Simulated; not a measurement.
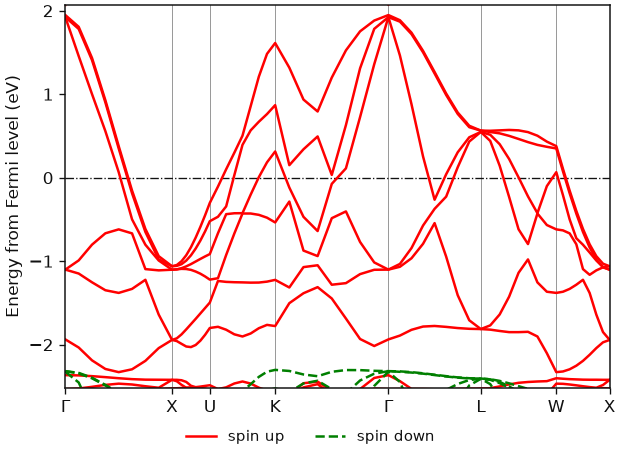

Describe the figure.

Band structure of CrSe, space group F-43m (No. 216), 4 atoms in the cell. Method: DFT with r2SCAN, PAW plane waves, Ueff = 3.55 eV on Cr d, spin-polarised, 6×6×4 k mesh, 500 eV cutoff, Gaussian smearing of 0.018 eV. Energies are counted from the Fermi level. The path runs straight from each named point to the next.

A half-metal: spin-up bands cross the Fermi level, while the spin-down bands leave a gap of 4.86 eV along the path around it. The cell's moment is 8.0 μB, a whole number as a half-metal requires. Bands cross the Fermi level on Γ–X, U–K, K–Γ, Γ–L, L–W and W–X, and not on X–U.

The structure was built from a prototype or by substitution, so it need not be a known phase.

Timing: the run behind this (4 atoms in its input) took 2.2 min of wall time on one thread (processor not recorded). The program was a development build.
